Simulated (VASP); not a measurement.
Run report: GeSe$_{2}$, single-point calculation

The run: single-point calculation of GeSe$_{2}$ (C2/m, 3 atoms in the cell). Method and program: DFT, PBE, plane waves, PAW (VASP 6.6.1).

The structure was built on a prototype by a generator. The geometry comes from this level: r2scan-rvv10 (a point of a series of strains). It belongs to a series of runs on one base structure; here: uniaxial_x strain -4.2%.

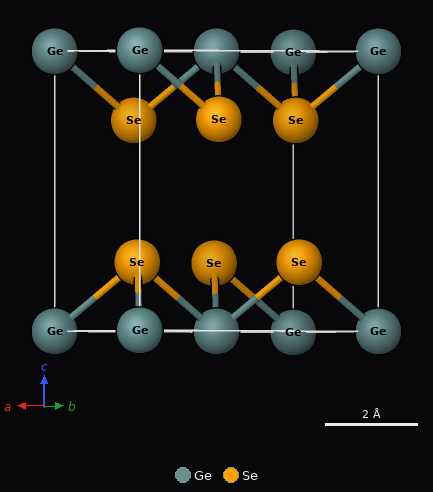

Fig. 1: The input geometry (ball-and-stick view of the cell 2 times as large as that of the calculation, set on its symmetry axes, seen at an oblique angle).

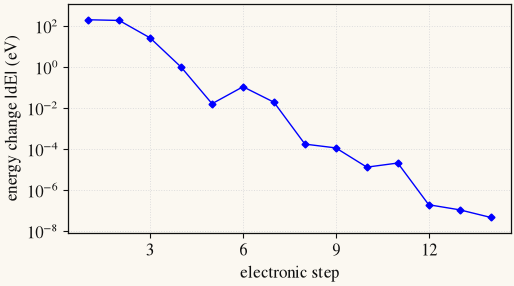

Fig. 2: Convergence of the self-consistent field: energy change |dE| against the electronic step. It takes 14 electronic steps. The density is held fixed in the first few steps, and dE rises again when its update begins.

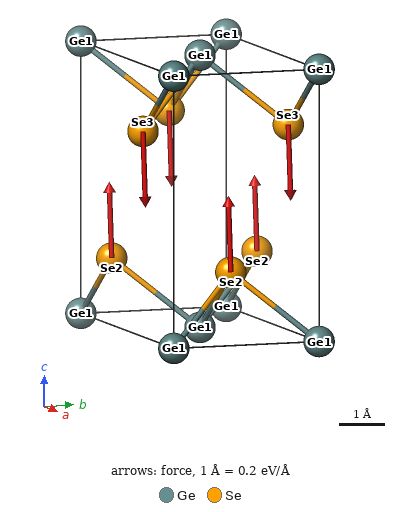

Fig. 3: Forces on the atoms as red arrows (ball-and-stick view of the cell 2 times as large as that of the calculation, set on its symmetry axes, seen slightly off an axis; atoms are numbered from 1 in the order of the input). The largest act on Se2, Se3 (0.34 eV/Å). The geometry is not a stationary point of this energy.

These pictures come from the run below.

## INCAR
```
ENCUT = 520.000000
SIGMA = 0.020000
EDIFF = 1.00e-07
GGA = PE
PREC = Accurate
IBRION = -1
ISIF = 2
ISMEAR = -1
NBANDS = 20
NELM = 120
NSW = 0
LASPH = .TRUE.
LCHARG = .FALSE.
LWAVE = .FALSE.
LREAL = .FALSE.
```

## KPOINTS
```
KPOINTS created by Atomic Simulation Environment
0
Gamma
12 12 4
0 0 0
```

## KPOINTS_OPT
```
special points
8
Reciprocal
0.0000000000 0.0000000000 0.0000000000 1
0.5000000000 0.0000000000 0.0000000000 1
0.3333333333 0.3333333333 0.0000000000 1
0.0000000000 0.0000000000 0.5000000000 1
0.5000000000 0.0000000000 0.5000000000 1
0.3333333333 0.3333333333 0.5000000000 1
0.1500000000 0.0000000000 0.0000000000 1
0.5000000000 0.0000000000 0.3500000000 1
```

## POSCAR
```
Ge Se
 1.0000000000000000
     3.4479089609000000    0.0000000000276608    0.0000000000000000
    -1.7239544804750000    3.1162353893861696    0.0000000000000000
     0.0000000000000000    0.0000000000000000    6.1461565838999999
 Ge  Se
   1   2
Cartesian
  0.0000000000000000 -0.0000000000000000  0.0000000000000000
 -0.0000000000165876  2.0676075021633946  1.5095954536596374
  1.7239544804415883  1.0486278872504358  4.6365611302403629
```

Run as:
```bash
mpirun -np 1 vasp_std
```

## OSZICAR
```
N       E                     dE             d eps       ncg     rms          rms(c)
DAV:   1     0.201183940823E+03    0.20118E+03   -0.12527E+04  7780   0.234E+03
DAV:   2     0.151918102359E+02   -0.18599E+03   -0.17831E+03  7156   0.599E+02
DAV:   3    -0.108972375380E+02   -0.26089E+02   -0.25645E+02  7880   0.123E+02
DAV:   4    -0.118844140105E+02   -0.98718E+00   -0.98480E+00  7876   0.258E+01
DAV:   5    -0.119005329815E+02   -0.16119E-01   -0.16118E-01  8084   0.383E+00    0.527E+00
DAV:   6    -0.117919970734E+02    0.10854E+00   -0.19596E-01  9980   0.520E+00    0.326E+00
DAV:   7    -0.117729555215E+02    0.19042E-01   -0.93836E-02  7904   0.183E+00    0.586E-01
DAV:   8    -0.117731280661E+02   -0.17254E-03   -0.75474E-03  8536   0.831E-01    0.214E-01
DAV:   9    -0.117732406049E+02   -0.11254E-03   -0.93671E-04  7344   0.189E-01    0.644E-02
DAV:  10    -0.117732535752E+02   -0.12970E-04   -0.12118E-04  8284   0.792E-02    0.259E-02
DAV:  11    -0.117732741732E+02   -0.20598E-04   -0.32170E-05  7280   0.393E-02    0.819E-03
DAV:  12    -0.117732743632E+02   -0.18999E-06   -0.97071E-07  8020   0.114E-02    0.283E-03
DAV:  13    -0.117732744706E+02   -0.10739E-06   -0.43765E-07  6760   0.525E-03    0.142E-03
DAV:  14    -0.117732745164E+02   -0.45849E-07   -0.15479E-08  5236   0.967E-04
   1 F= -.11773275E+02 E0= -.11772827E+02  d E =-.895034E-03
       N       E                     dE             ncg
DAV:   1     0.762827559983E+04   -0.55032E+04      388
DAV:   2     0.613873057647E+04   -0.14895E+04      336
DAV:   3     0.590439942691E+04   -0.23433E+03      392
DAV:   4     0.589514560501E+04   -0.92538E+01      368
DAV:   5     0.589498264594E+04   -0.16296E+00      392
DAV:   6     0.589497899028E+04   -0.36557E-02      388
DAV:   7     0.589497887000E+04   -0.12028E-03      392
DAV:   8     0.589497886456E+04   -0.54440E-05      392
DAV:   9     0.589497886428E+04   -0.28031E-06      372
DAV:  10     0.589497886427E+04   -0.94096E-08      244
```

## Parts of OUTCAR
```
k-points           NKPTS =    164   k-points in BZ     NKDIM =    164   number of bands    NBANDS=     20

   NELECT =      26.0000    total number of electrons

   dimension x,y,z NGX =    28 NGY =   28 NGZ =   48
   dimension x,y,z NGXF=    56 NGYF=   56 NGZF=   96

  energy-cutoff  :      520.00
  volume of cell :       66.04
      direct lattice vectors                 reciprocal lattice vectors
     3.447908961  0.000000000  0.000000000     0.290030860  0.160450010  0.000000000
    -1.723954480  3.116235389  0.000000000    -0.000000000  0.320900020  0.000000000
     0.000000000  0.000000000  6.146156584     0.000000000  0.000000000  0.162703307

 k-points in reciprocal lattice and weights: KPOINTS created by Atomic Simulation Env
   0.00000000  0.00000000  0.00000000       0.002
   0.08333333  0.00000000  0.00000000       0.007
   0.16666667  0.00000000  0.00000000       0.007
   0.25000000  0.00000000  0.00000000       0.007
   0.33333333  0.00000000  0.00000000       0.007
   0.41666667  0.00000000  0.00000000       0.007
   0.50000000  0.00000000  0.00000000       0.003
   0.00000000  0.08333333  0.00000000       0.003
   0.08333333  0.08333333  0.00000000       0.007
   0.16666667  0.08333333  0.00000000       0.007
   0.25000000  0.08333333  0.00000000       0.007
   0.33333333  0.08333333  0.00000000       0.007
   0.41666667  0.08333333  0.00000000       0.007
   0.50000000  0.08333333  0.00000000       0.007
  -0.41666667  0.08333333  0.00000000       0.007
  -0.33333333  0.08333333  0.00000000       0.007
  -0.25000000  0.08333333  0.00000000       0.007
  -0.16666667  0.08333333  0.00000000       0.003
   0.00000000  0.16666667  0.00000000       0.003
   0.08333333  0.16666667  0.00000000       0.007
   0.16666667  0.16666667  0.00000000       0.007
   0.25000000  0.16666667  0.00000000       0.007
   0.33333333  0.16666667  0.00000000       0.007
   0.41666667  0.16666667  0.00000000       0.007
   0.50000000  0.16666667  0.00000000       0.007
  -0.41666667  0.16666667  0.00000000       0.007
  -0.33333333  0.16666667  0.00000000       0.003
   0.00000000  0.25000000  0.00000000       0.003
   0.08333333  0.25000000  0.00000000       0.007
   0.16666667  0.25000000  0.00000000       0.007
   0.25000000  0.25000000  0.00000000       0.007
   0.33333333  0.25000000  0.00000000       0.007
   0.41666667  0.25000000  0.00000000       0.007
   0.50000000  0.25000000  0.00000000       0.003
   0.00000000  0.33333333  0.00000000       0.003
   0.08333333  0.33333333  0.00000000       0.007
   0.16666667  0.33333333  0.00000000       0.007
   0.25000000  0.33333333  0.00000000       0.007
   0.33333333  0.33333333  0.00000000       0.003
   0.00000000  0.41666667  0.00000000       0.003
   0.08333333  0.41666667  0.00000000       0.007
   0.16666667  0.41666667  0.00000000       0.003
   0.00000000  0.50000000  0.00000000       0.002
   0.00000000  0.00000000  0.25000000       0.003
   0.08333333  0.00000000  0.25000000       0.007
  -0.08333333 -0.00000000  0.25000000       0.007
   0.16666667  0.00000000  0.25000000       0.007
  -0.16666667 -0.00000000  0.25000000       0.007
   0.25000000  0.00000000  0.25000000       0.007
  -0.25000000  0.00000000  0.25000000       0.007
   0.33333333  0.00000000  0.25000000       0.007
  -0.33333333  0.00000000  0.25000000       0.007
   0.41666667  0.00000000  0.25000000       0.007
  -0.41666667  0.00000000  0.25000000       0.007
   0.50000000  0.00000000  0.25000000       0.007
   0.00000000  0.08333333  0.25000000       0.003
  -0.00000000 -0.08333333  0.25000000       0.003
   0.08333333  0.08333333  0.25000000       0.007
  -0.08333333 -0.08333333  0.25000000       0.007
   0.16666667  0.08333333  0.25000000       0.007
  -0.16666667 -0.08333333  0.25000000       0.007
   0.25000000  0.08333333  0.25000000       0.007
  -0.25000000 -0.08333333  0.25000000       0.007
   0.33333333  0.08333333  0.25000000       0.007
  -0.33333333 -0.08333333  0.25000000       0.007
   0.41666667  0.08333333  0.25000000       0.007
  -0.41666667 -0.08333333  0.25000000       0.007
   0.50000000  0.08333333  0.25000000       0.007
   0.50000000 -0.08333333  0.25000000       0.007
  -0.41666667  0.08333333  0.25000000       0.007
   0.41666667 -0.08333333  0.25000000       0.007
  -0.33333333  0.08333333  0.25000000       0.007
   0.33333333 -0.08333333  0.25000000       0.007
  -0.25000000  0.08333333  0.25000000       0.007
   0.25000000 -0.08333333  0.25000000       0.007
  -0.16666667  0.08333333  0.25000000       0.007
   0.00000000  0.16666667  0.25000000       0.003
  -0.00000000 -0.16666667  0.25000000       0.003
   0.08333333  0.16666667  0.25000000       0.007
  -0.08333333 -0.16666667  0.25000000       0.007
   0.16666667  0.16666667  0.25000000       0.007
  -0.16666667 -0.16666667  0.25000000       0.007
   0.25000000  0.16666667  0.25000000       0.007
  -0.25000000 -0.16666667  0.25000000       0.007
   0.33333333  0.16666667  0.25000000       0.007
  -0.33333333 -0.16666667  0.25000000       0.007
   0.41666667  0.16666667  0.25000000       0.007
  -0.41666667 -0.16666667  0.25000000       0.007
   0.50000000  0.16666667  0.25000000       0.007
   0.50000000 -0.16666667  0.25000000       0.007
  -0.41666667  0.16666667  0.25000000       0.007
   0.41666667 -0.16666667  0.25000000       0.007
  -0.33333333  0.16666667  0.25000000       0.007
   0.00000000  0.25000000  0.25000000       0.003
  -0.00000000 -0.25000000  0.25000000       0.003
   0.08333333  0.25000000  0.25000000       0.007
  -0.08333333 -0.25000000  0.25000000       0.007
   0.16666667  0.25000000  0.25000000       0.007
  -0.16666667 -0.25000000  0.25000000       0.007
   0.25000000  0.25000000  0.25000000       0.007
  -0.25000000 -0.25000000  0.25000000       0.007
   0.33333333  0.25000000  0.25000000       0.007
  -0.33333333 -0.25000000  0.25000000       0.007
   0.41666667  0.25000000  0.25000000       0.007
  -0.41666667 -0.25000000  0.25000000       0.007
   0.50000000  0.25000000  0.25000000       0.007
   0.00000000  0.33333333  0.25000000       0.003
  -0.00000000 -0.33333333  0.25000000       0.003
   0.08333333  0.33333333  0.25000000       0.007
  -0.08333333 -0.33333333  0.25000000       0.007
   0.16666667  0.33333333  0.25000000       0.007
  -0.16666667 -0.33333333  0.25000000       0.007
   0.25000000  0.33333333  0.25000000       0.007
  -0.25000000 -0.33333333  0.25000000       0.007
   0.33333333  0.33333333  0.25000000       0.007
   0.00000000  0.41666667  0.25000000       0.003
  -0.00000000 -0.41666667  0.25000000       0.003
   0.08333333  0.41666667  0.25000000       0.007
  -0.08333333 -0.41666667  0.25000000       0.007
   0.16666667  0.41666667  0.25000000       0.007
   0.00000000  0.50000000  0.25000000       0.003
   0.00000000  0.00000000  0.50000000       0.002
   0.08333333  0.00000000  0.50000000       0.007
   0.16666667  0.00000000  0.50000000       0.007
   0.25000000  0.00000000  0.50000000       0.007
   0.33333333  0.00000000  0.50000000       0.007
   0.41666667  0.00000000  0.50000000       0.007
   0.50000000  0.00000000  0.50000000       0.003
   0.00000000  0.08333333  0.50000000       0.003
   0.08333333  0.08333333  0.50000000       0.007
   0.16666667  0.08333333  0.50000000       0.007
   0.25000000  0.08333333  0.50000000       0.007
   0.33333333  0.08333333  0.50000000       0.007
   0.41666667  0.08333333  0.50000000       0.007
   0.50000000  0.08333333  0.50000000       0.007
  -0.41666667  0.08333333  0.50000000       0.007
  -0.33333333  0.08333333  0.50000000       0.007
  -0.25000000  0.08333333  0.50000000       0.007
  -0.16666667  0.08333333  0.50000000       0.003
   0.00000000  0.16666667  0.50000000       0.003
   0.08333333  0.16666667  0.50000000       0.007
   0.16666667  0.16666667  0.50000000       0.007
   0.25000000  0.16666667  0.50000000       0.007
   0.33333333  0.16666667  0.50000000       0.007
   0.41666667  0.16666667  0.50000000       0.007
   0.50000000  0.16666667  0.50000000       0.007
  -0.41666667  0.16666667  0.50000000       0.007
  -0.33333333  0.16666667  0.50000000       0.003
   0.00000000  0.25000000  0.50000000       0.003
   0.08333333  0.25000000  0.50000000       0.007
   0.16666667  0.25000000  0.50000000       0.007
   0.25000000  0.25000000  0.50000000       0.007
   0.33333333  0.25000000  0.50000000       0.007
   0.41666667  0.25000000  0.50000000       0.007
   0.50000000  0.25000000  0.50000000       0.003
   0.00000000  0.33333333  0.50000000       0.003
   0.08333333  0.33333333  0.50000000       0.007
   0.16666667  0.33333333  0.50000000       0.007
   0.25000000  0.33333333  0.50000000       0.007
   0.33333333  0.33333333  0.50000000       0.003
   0.00000000  0.41666667  0.50000000       0.003
   0.08333333  0.41666667  0.50000000       0.007
   0.16666667  0.41666667  0.50000000       0.003
   0.00000000  0.50000000  0.50000000       0.002

 E-fermi :   4.3580

 k-point     1 :       0.0000    0.0000    0.0000
  band No.  band energies     occupation
      1     -20.5687      2.00000
      2     -20.5601      2.00000
      3     -20.5362      2.00000
      4     -20.5357      2.00000
      5     -20.5317      2.00000
      6     -10.9439      2.00000
      7      -8.7809      2.00000
      8      -3.0947      2.00000
      9       3.4405      2.00000
     10       3.7316      2.00000
     11       3.9013      2.00000
     12       3.9199      2.00000
     13       4.2436      1.99348
     14       5.2780      0.00000
     15       7.6466      0.00000
     16       8.5819      0.00000
     17       8.7920      0.00000
     18      11.5895      0.00000
     19      13.0193      0.00000
     20      13.7692      0.00000

 k-point     2 :       0.0833    0.0000    0.0000
  band No.  band energies     occupation
      1     -20.5680      2.00000
      2     -20.5607      2.00000
      3     -20.5370      2.00000
      4     -20.5351      2.00000
      5     -20.5312      2.00000
      6     -10.8509      2.00000
      7      -8.7151      2.00000
      8      -3.0514      2.00000
      9       2.7061      2.00000
     10       3.1991      2.00000
     11       3.4399      2.00000
     12       3.8623      2.00000
     13       4.2222      1.99776
     14       6.0393      0.00000
     15       7.8825      0.00000
     16       8.6397      0.00000
     17       8.8970      0.00000
     18      11.8598      0.00000
     19      12.6454      0.00000
     20      13.3981      0.00000

 k-point     3 :       0.1667    0.0000    0.0000
  band No.  band energies     occupation
      1     -20.5680      2.00000
      2     -20.5608      2.00000
      3     -20.5393      2.00000
      4     -20.5339      2.00000
      5     -20.5294      2.00000
      6     -10.5759      2.00000
      7      -8.5300      2.00000
      8      -2.9621      2.00000
      9       1.2103      2.00000
     10       2.4643      2.00000
     11       2.5975      2.00000
     12       3.7262      2.00000
     13       4.2627      1.98315
     14       6.3691      0.00000
     15       7.8737      0.00000
     16       8.9511      0.00000
     17       9.6190      0.00000
     18      11.4961      0.00000
     19      12.4826      0.00000
     20      13.7592      0.00000

 k-point     4 :       0.2500    0.0000    0.0000
  band No.  band energies     occupation
      1     -20.5719      2.00000
      2     -20.5582      2.00000
      3     -20.5422      2.00000
      4     -20.5321      2.00000
      5     -20.5259      2.00000
      6     -10.1328      2.00000
      7      -8.2681      2.00000
      8      -2.9947      2.00000
      9      -0.0306      2.00000
     10       1.4322      2.00000
     11       2.0100      2.00000
     12       3.6136      2.00000
     13       4.1173      1.99999
     14       5.6514      0.00000
     15       8.1910      0.00000
     16       9.2475      0.00000
     17       9.8760      0.00000
     18      10.6838      0.00000
     19      13.2044      0.00000
     20      13.8150      0.00000

 k-point     5 :       0.3333    0.0000    0.0000
  band No.  band energies     occupation
      1     -20.5771      2.00000
      2     -20.5557      2.00000
      3     -20.5449      2.00000
      4     -20.5297      2.00000
      5     -20.5219      2.00000
      6      -9.5548      2.00000
      7      -8.0212      2.00000
      8      -3.4083      2.00000
      9      -0.7059      2.00000
     10       0.6828      2.00000
     11       1.5705      2.00000
     12       3.2690      2.00000
     13       3.9146      2.00000
     14       4.9759      0.00000
     15       8.1163      0.00000
     16       9.3085      0.00000
     17       9.7250      0.00000
     18      10.4671      0.00000
     19      13.7375      0.00000
     20      14.4603      0.00000

 [... the levels of 158 k-points are left out ...]

 k-point   164 :       0.0000    0.5000    0.5000
  band No.  band energies     occupation
      1     -20.5864      2.00000
      2     -20.5491      2.00000
      3     -20.5415      2.00000
      4     -20.5310      2.00000
      5     -20.5216      2.00000
      6      -8.5783      2.00000
      7      -8.3516      2.00000
      8      -4.4794      2.00000
      9      -1.6367      2.00000
     10       1.5038      2.00000
     11       1.8184      2.00000
     12       2.9957      2.00000
     13       3.7768      2.00000
     14       4.2024      1.99917
     15       8.0018      0.00000
     16       9.0940      0.00000
     17       9.4482      0.00000
     18      10.4117      0.00000
     19      14.1311      0.00000
     20      15.2214      0.00000

  Total        3.3834531      2.0681643      1.9139038      0.0000000     -0.1140938      0.0000000
  in kB       82.0882642     50.1771448     46.4345263      0.0000000     -2.7681081      0.0000000
  external PRESSURE =      59.5666451 kB  Pullay stress =       0.0000000 kB

 POSITION                                       TOTAL-FORCE (eV/Angst)
 -----------------------------------------------------------------------------------
      0.00000      0.00000      0.00000        -0.000000      0.000000      0.000000
     -0.00000      2.06761      1.50960         0.000000     -0.033826      0.341046
      1.72395      1.04863      4.63656        -0.000000      0.033826     -0.341046
 -----------------------------------------------------------------------------------
    total drift:                                0.000000      0.000000     -0.000000

  FREE ENERGIE OF THE ION-ELECTRON SYSTEM (eV)
  ---------------------------------------------------
  free  energy   TOTEN  =       -11.7732745164 eV

  energy  without entropy=      -11.7723794827  energy(sigma->0) =      -11.77282700
```

## Summary

```json
{"quantity": "outcome", "value": "converged"}
{"quantity": "space group (tolerance 0.01 Å)", "value": "C2/m (12)"}
{"quantity": "electrons treated", "value": "26"}
{"quantity": "free energy", "value": "−11.7733 eV"}
{"quantity": "Fermi energy", "value": "4.358 eV"}
{"quantity": "band gap", "value": "none (metallic)"}
{"quantity": "pressure", "value": "5.96 GPa"}
{"quantity": "largest force (length of the vector)", "value": "0.343 eV/Å"}
{"quantity": "hardware", "value": "1 CPU thread, shared host"}
{"quantity": "wall time", "value": "4.7 min"}
{"quantity": "peak memory", "value": "0.44 GiB"}
```

## Remarks

The cell is under a pressure of 6.0 GPa at this level, so it is not at its volume of zero pressure.

Hardware: one MPI rank of Intel Xeon Platinum 8488C. The machine was shared with other jobs.
